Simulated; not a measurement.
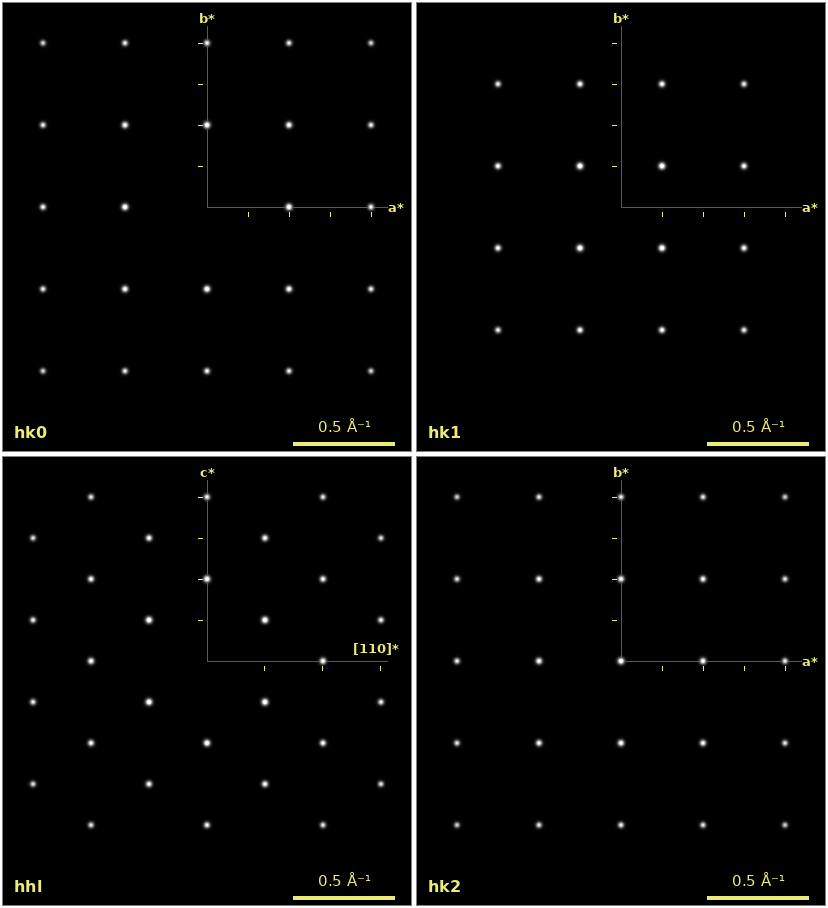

Simulated precession-type sections (X-rays; kinematic intensities, B = 0.5 Å²). The ticks mark integer indices of the conventional cell.

> Read the reciprocal cell and give the direct cell.

a* = 0.205, b* = 0.205, c* = 0.205 Å⁻¹; the cell is cubic with a = 4.88 Å.

> List the systematic absences.

Reflections are present only under these conditions. hkl: h + k = 2n, h + l = 2n; hk0: h = 2n, k = 2n; hhl: h + l = 2n; h00: h = 2n. The lattice is face-centred (F).

> Which space groups fit?

The intensities have Laue symmetry m-3m (the hk0 layer shows 4mm, hk1 shows 4mm). With these conditions the candidates are F432 (No. 209), F-43m (No. 216), Fm-3m (No. 225). Diffraction geometry alone does not choose among them; the structure has Fm-3m. The compound is Te. Structure: the geometry relaxed with DFT, RPBE, plane waves (420 eV) with PAW, scalar-relativistic; the starting structure was generated, so it need not be a known form of this composition.

Timing: the RPBE relaxation behind this took 1.4 s of wall time on 2 threads of Intel Xeon Platinum 8375C (Ice Lake). The host was shared, and the program was a development build.
